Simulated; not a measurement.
Ti₂₄O₄₉: several calculations on one system

**1. Relaxation**

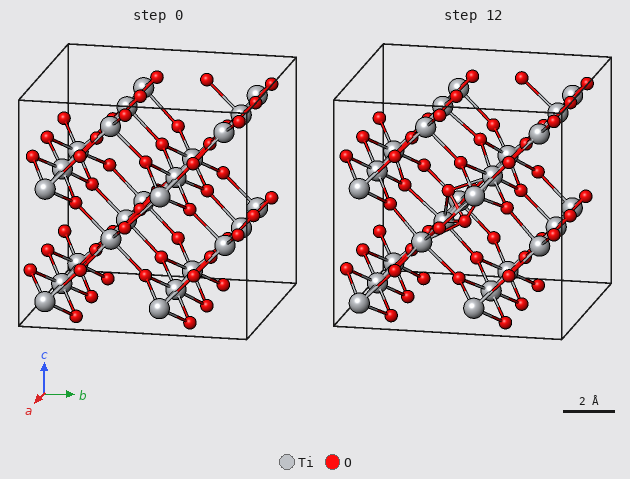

The structure of a defect cell of composition Ti$_{24}$O$_{49}$ (cell charge −1) before (left) and after (right) a relaxation, at one scale.

The picture is a ball-and-stick view of the cell of the calculation, reduced to other axes (origin shifted), seen slightly off an axis. Lengths and directions refer to the drawn axes.

Computed with DFT, PBEsol, PAW, plane waves. Settings: plane-wave cutoff 420 eV; k-point mesh 1 × 1 × 1; mesh shifted by (0.25, 0.25, 0.25); collinear spin; atoms relaxed in a fixed cell; force threshold 0.03 eV/Å; at most 80 steps.

Describe what moved and what it gained.

An O atom moves most: 1.14 Å along [3 −3 1]. Largest moves by element: O 1.14 Å, Ti 0.20 Å. The cell stays as it was. Near-neighbour distances that change, for instance: O–Ti 2.245 → 3.285 Å, O–Ti 1.908 → 2.161 Å, O–Ti 1.791 → 2.024 Å, O–Ti 1.953 → 2.108 Å. Near contacts open, among them: O–Ti (2.25 → 3.28 Å). Among the angles between lasting bonds that change: Ti–O–O 168.1° → 95.1°, Ti–O–Ti 148.7° → 126.5°, Ti–O–Ti 129.6° → 112.9°. After 12 geometry steps the energy has fallen by 5.766 eV per cell of the calculation. Largest force component: 7 eV/Å at the start, 0.021 eV/Å at the end.

Limits of the set-up: the cell is charged, on a uniform background, and energies carry no finite-size correction.

**2. Relaxation**

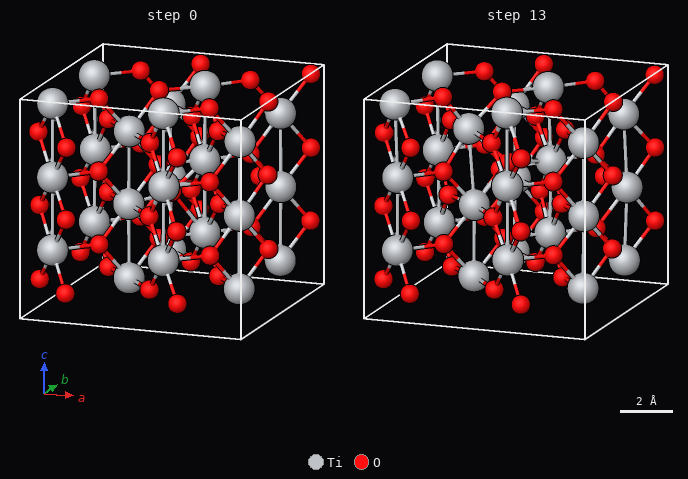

The structure of a defect cell of composition Ti24O49 before (left) and after (right) a relaxation, at one scale.

A ball-and-stick model of the cell of the calculation (origin shifted), seen slightly off an axis.

Theory: DFT, PBEsol, PAW, plane waves. Set-up: plane-wave cutoff 420 eV; k-point mesh 1 × 1 × 1; mesh shifted by (0.25, 0.25, 0.25); no spin polarisation; atoms relaxed in a fixed cell; force threshold 0.03 eV/Å; at most 80 steps.

### Describe what moved and what it gained.

Over 13 geometry steps the energy falls by 5.824 eV per cell of the calculation. Largest force component: 7.1 eV/Å at the start, 0.012 eV/Å at the end. An O atom moves most: 1.11 Å along [−3 1 3]. Largest moves by element: O 1.11 Å, Ti 0.21 Å. The lattice vectors keep their values. Among the contacts that change: O–Ti 2.245 → 3.254 Å, O–Ti 1.908 → 2.154 Å, O–Ti 1.791 → 2.015 Å, O–Ti 1.953 → 2.107 Å. Near contacts open, among them: O–Ti (2.25 → 3.25 Å). Among the angles between lasting bonds that change: Ti–O–O 168.1° → 96.8°, Ti–O–Ti 148.7° → 127.4°, Ti–O–Ti 129.6° → 112.9°.

**3. Defect**

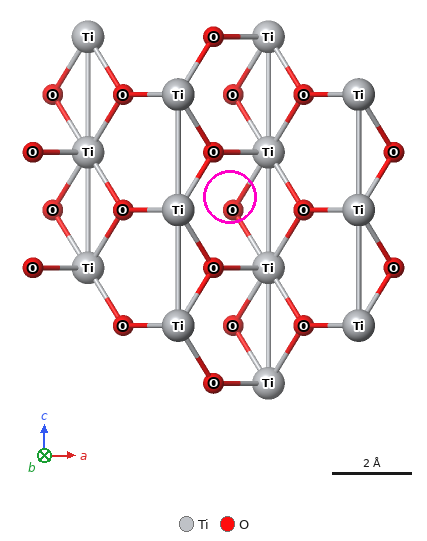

Perfect TiO$_{2}$. A ball-and-stick model of the atoms within 5.4 Å of one point, in a slice 4.2 Å thick across the line of sight, seen along the b axis.

The calculation used DFT, PBEsol, PAW, plane waves. (plane-wave cutoff 420 eV; k-point mesh 1 × 1 × 1; mesh shifted by (0.25, 0.25, 0.25); collinear spin) Fermi-Dirac smearing of 0.01 eV. A uniform background neutralises the charged cell. The axes drawn are those of the host's conventional cell.

An extra oxygen atom is put between the host's atoms (an interstitial) at the ringed place, in charge state −1. The supercell has 72 sites, and the atoms are relaxed at the host's cell.

How do the neighbours respond?

Answer. The O atom starts at a place that has, in the undisturbed host, about 1 O at 1.29 Å around it and ends with 1 O at 1.44 Å. Of the host's atoms, an oxygen atom moves furthest from its site, by 0.62 Å. The O atom itself moves about 1.16 Å from where it was put, the exact value depending on how a shift of the host is counted. The cell's net moment is 0.98 μB.

The relaxed defect, seen from the same direction:

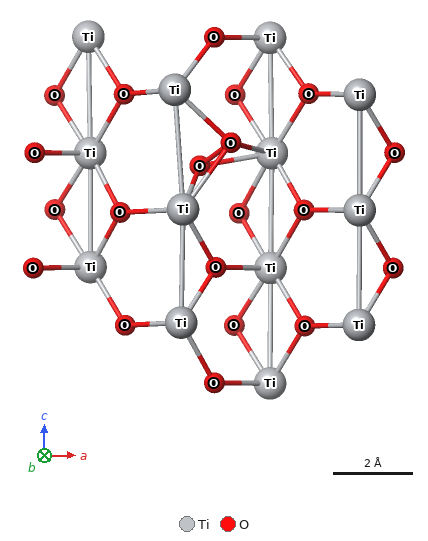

Limits of the set-up: the cell is charged, on a uniform background, and energies carry no finite-size correction.

**4. Defect**

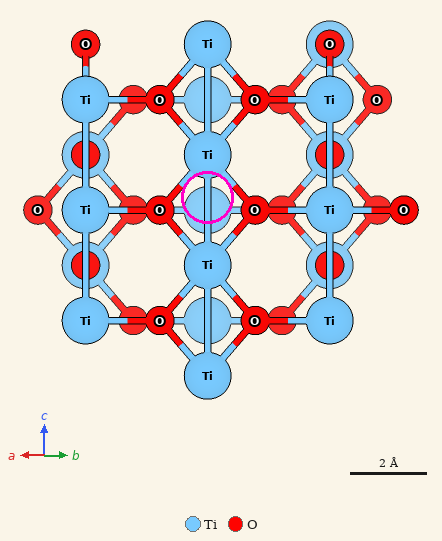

Perfect TiO₂. The picture is a ball-and-stick view of the atoms within 5.4 Å of one point, in a slice 3.4 Å thick across the line of sight, seen along [110].

Theory: DFT, PBEsol, PAW, plane waves. Settings: plane-wave cutoff 420 eV; k-point mesh 1 × 1 × 1; mesh shifted by (0.25, 0.25, 0.25); no spin polarisation. Fermi-Dirac smearing of 0.01 eV. A uniform background neutralises the charged cell. The axes drawn are those of the host's conventional cell.

An extra oxygen atom is put between the host's atoms (an interstitial) at the ringed place, in charge state −2. The supercell has 72 sites, and the atoms are relaxed at the host's cell.

**How do the neighbours respond?**

The O atom starts at a place that has, in the undisturbed host, about 1 O at 1.29 Å around it and ends with 1 O at 1.44 Å. Of the host's atoms, an oxygen atom moves furthest from its site, by 0.61 Å. The O atom itself moves about 1.13 Å from where it was put, the exact value depending on how a shift of the host is counted.

The relaxed defect, seen from the same direction:

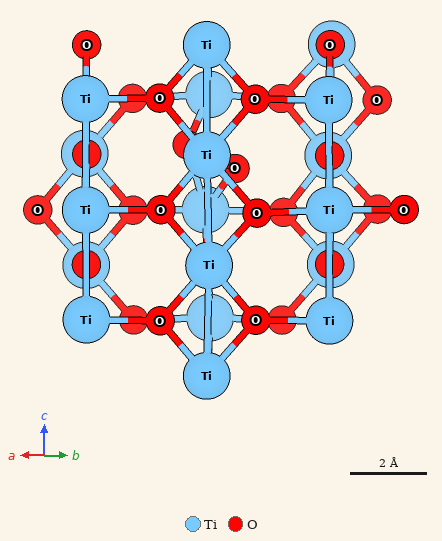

Limits of the set-up: the cell is charged, on a uniform background, and energies carry no finite-size correction.

Run times: 3 timed runs behind this (PBEsol relaxation; inputs of 73 atoms) needed 9.7 to 19 s of wall time each, on one NVIDIA GB200 GPU, with 8 threads of Arm Neoverse V2. Launch command: `dft run in.yaml --threads 8 --pin off --max-ram 118750MiB --runs-dir r --events-out ev --progress --plain --backend cuda --devices 0, --max-vram 170GiB`. The machines were shared, so the times are rough. The program was a development build.
